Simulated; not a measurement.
Consider CaTiO3.

Input file:

```
crystal:
  lattice:
    - [3.8822240255, 0.0, 0.0]
    - [0.0, 3.8822240255, 0.0]
    - [0.0, 0.0, 3.8822240255]
  atoms:
    - { symbol: Ca, position: [0.0, 0.0, 0.0] }
    - { symbol: Ti, position: [0.5, 0.5, 0.5] }
    - { symbol: O, position: [0.5, 0.5, 0.0] }
    - { symbol: O, position: [0.5, 0.0, 0.5] }
    - { symbol: O, position: [0.0, 0.5, 0.5] }
kpoints:
  mp_grid: { grid: [6, 6, 6] }
hamiltonian:
  xc: r2scan
scf:
  occupations: { method: fermi_dirac, width: 0.02 }
relax:
  f_tol: 0.005
  cell: {}
output:
  write_density: true
  write_potential: true
  elf: true
  volumetric_format: npy
```

Run with:

```sh
dft run input.yaml --threads 4 --pin off --max-ram 7372MiB --backend cpu --events-out ev --progress --plain --runs-dir out
```

Below, planes, directions and counts refer to the conventional cell (a = 3.85 Å, b = 3.85 Å, c = 3.85 Å, α = 90.00°, β = 90.00°, γ = 90.00°).

The fields are those of the relaxed geometry.

Space group Pm-3m; started from the cubic perovskite prototype, which need not be the ambient phase; computed without spin polarisation.

All numbers below come from an electronic-structure code, DFT, r2SCAN, plane waves, PAW.

> What can the converged valence pseudo-density and electron localisation function tell about the bonding?

Ti–O (1.93 Å): the density is about 0.75 e/Å³ at the midpoint; the ELF peaks at about 0.85 in the valence shell of O, 0.6 Å from its nucleus, and is about 0.20 at the midpoint: no localised pair shows between them.
Ca–O (2.72 Å): the density is about 0.12 e/Å³ at the midpoint; the ELF is about 0.05 at the midpoint: a largely ionic contact.

> Metal or insulator at this level of theory?

It is gapped, with a Kohn–Sham gap of 2.3 eV at the computed k-points, an upper bound to the gap of this method.

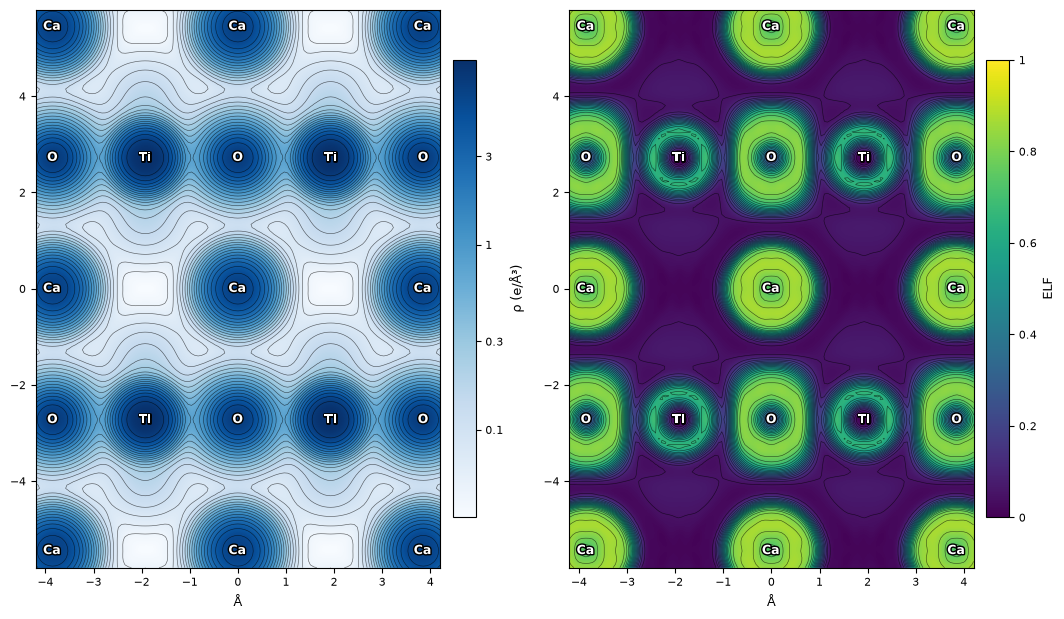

Computed valence pseudo-density and electron localisation function on the (011) plane of the conventional cell, in this order. 

In a PAW calculation such maps are meaningful between the atoms, not at the nuclei.

Run time: the r2SCAN relaxation behind this (5 atoms in its input) needed 4.5 s of wall time on 4 threads of Intel Xeon at 2.6 GHz (Ice Lake), with a peak memory of 0.57 GiB. The host was shared with other jobs. The program was a development build.
